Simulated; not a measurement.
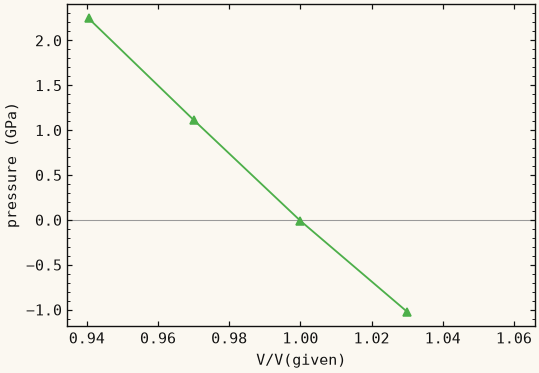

The plot gives the computed pressure against V/V(given) for Ti, space group Fd-3m (No. 227).

The given structure:
```xyz
2
Lattice="0.0000 2.8395 2.8395 2.8395 0.0000 2.8395 2.8395 2.8395 0.0000" Properties=species:S:1:pos:R:3 pbc="T T T"
Ti    0.0000    0.0000    0.0000
Ti    1.4198    1.4198    1.4198
```

Method: periodic Kohn-Sham DFT of a crystal at fixed atoms, scaled to the stated factor times the given cell; pressure positive in compression. Level: PBE.

```tsv
setting	value
method	frozen-core PAW
relativity	scalar
k mesh	11×11×11
occupations	Fermi–Dirac
smearing width	0.05 eV
wave cutoff	420 eV
PAW set	soft_2
```

V(given) is 22.90 Å³/atom.

The point at V/V(given) 1.060 is left out of the plot. What does the calculation give there?

| V/V(given) | pressure (GPa) |
| --- | --- |
| 1.060 | −1.866 |

Timing: 5 timed runs behind this (inputs of 2 atoms) needed 2.6 to 26 s of wall time each (median 3 s), on one thread (processor not recorded). The program was a development build.
